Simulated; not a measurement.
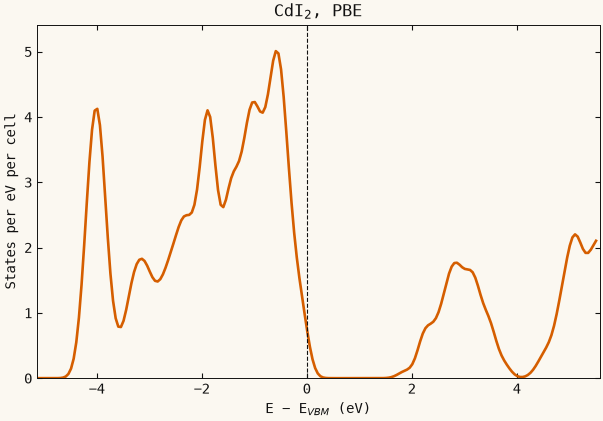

Describe the figure.

Density of states of CdI2, space group R-3m (No. 166), 3 atoms in the cell, CdCl2 (3R octahedral) bulk type, epitaxial (xy) strain −4.0%. Level of theory: DFT, PBE, plane waves, PAW, no spin polarisation, 8×8×8 k mesh, 420 eV cutoff, Fermi-Dirac smearing of 0.02 eV. Energies are counted from the top of the valence band. The curve is built from the levels of the k mesh with Gaussians 0.3 eV wide, which also blur the band edges.

There is a gap; over the k points computed it is 1.81 eV (indirect; the smallest direct gap is 2.11 eV). The upper group of valence states starts about 4.3 eV under the valence-band top, with a gap beneath it; it holds about 12 electrons a cell. Within the window shown, the tallest peak of the filled states lies 0.6 eV under the valence-band top, at about 5 states per eV and cell.

Spin-orbit coupling is left out, which matters for I.

Time and hardware: the PBE single point behind this (3 atoms in its input) needed 11 s of wall time on 4 threads (processor not recorded). The command was `dft run input.yaml --threads 4 --pin off --max-ram 3686MiB --backend cpu --events-out ev --progress --plain --runs-dir out`. The program was a development build.
